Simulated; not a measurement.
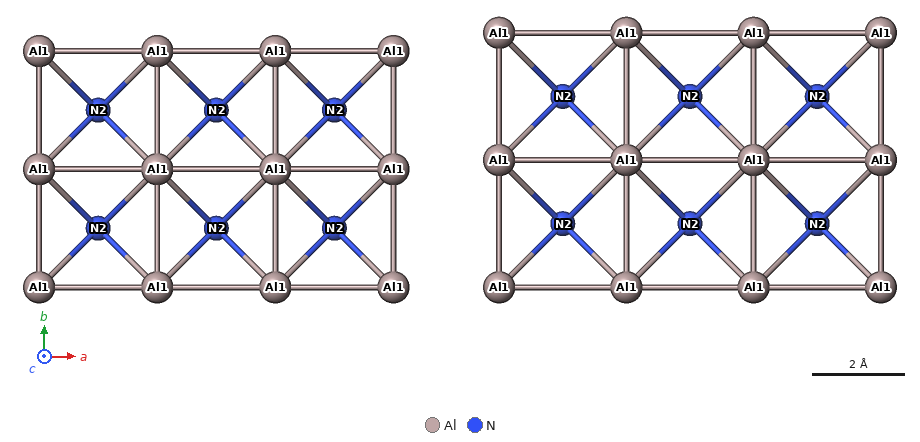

Two geometries of crystalline AlN (built on the caesium chloride_221 type) (coarse preliminary run), drawn at one scale. One is the start of a relaxation, the other its converged end. Style: ball-and-stick. Shown: the cell of the calculation, repeated 3 × 2 × 1 with one cell outlined, along the c axis.

Computed with DFT r2SCAN, scalar-relativistic, plane waves, PAW. Settings: plane-wave cutoff 500 eV; k-point mesh 6 × 6 × 6; occupations gaussian; smearing width 0.1 eV; no spin polarisation; cell and atoms relaxed; force threshold 0.04 eV/Å; at most 70 steps.

Which geometry has the lower energy?

The left one is the relaxed one. Case: caesium chloride type (Pm-3m, No. 221). The atoms keep their places relative to the cell (all moves are under 0.005 Å). Cell: a = b = c 2.784 → 2.584 Å (−7.2 %). Volume −20.0 %. Some distances before and after: Al1–Al1 2.784 → 2.584 Å, Al1–N2 2.411 → 2.238 Å. The space group stays Pm-3m (No. 221). Over 4 accepted moves (5 points after the start) the energy falls by 0.497 eV per cell of the calculation. All forces vanish by symmetry, so only the cell relaxes. Pressure: −30.42 GPa at the start and 0.02 GPa at the end. The SCF was repeated once at an unchanged geometry on a basis and grid sized afresh for the cell, which shifted the energy by 1.6 meV per cell of the calculation at most. Cost: 6.5 s on 1 thread of Arm Neoverse V2, with other jobs on the host, peak memory 0.32 GiB.

Limits of the set-up: the k-point mesh may be coarse for a cell with partly filled bands.
